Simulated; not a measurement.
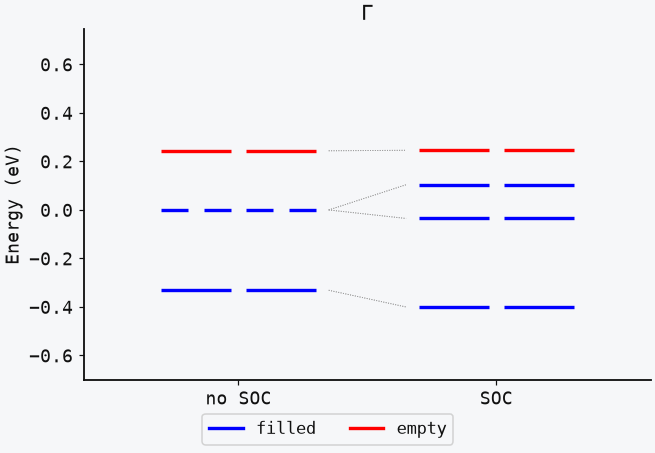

Levels at Γ, each bar one state with spin counted. Zero is the valence top without spin-orbit coupling, and the two sets are aligned on the mean of the six top valence states at Γ.

System: hexagonal-diamond (lonsdaleite-type) Ge, space group P6_3/mmc, 4 atoms in the cell, relaxed with r2SCAN, then under −2 % hydrostatic strain; a = 3.918 Å, c = 6.461 Å (hexagonal axes). Run without spin-orbit coupling: r2SCAN, built-in PAW set, 12×12×4 k mesh, 500 eV cutoff, Fermi-Dirac smearing of 0.02 eV. Run with it: r2SCAN, built-in PAW set, 12×12×4 k mesh, 500 eV cutoff, Fermi-Dirac smearing of 0.02 eV. Neither carries moments.

How does spin-orbit coupling change the valence top at Γ?

Answer. Without it a twofold level lies 0.331 eV above a single one. The coupling mixes them into three pairs, the lower two 0.139 and 0.504 eV under the top one.

What happens to the direct gaps?

Answer. The vertical gap goes from 0.24 to 0.14 eV at Γ.

And the smallest gap over all k points computed?

Answer. It narrows from 0.24 eV (valence top at Γ, conduction bottom at Γ) to 0.14 eV.

The PAW data sets were made with another functional. LDA, GGA and most meta-GGA functionals understate gaps. The cell was built by a generator and needn't be a form met in nature.

Of two timed runs behind this (inputs of 4 atoms), the shorter took 13 s of wall time and the longer 27 s, on 2 threads of AMD EPYC 7R13 (Zen 3), where recorded, plus one NVIDIA H100 GPU for one of the runs. For example: r2SCAN single point, 13 s on 2 threads. Some hosts were shared, so the times are rough. The program was a development build.
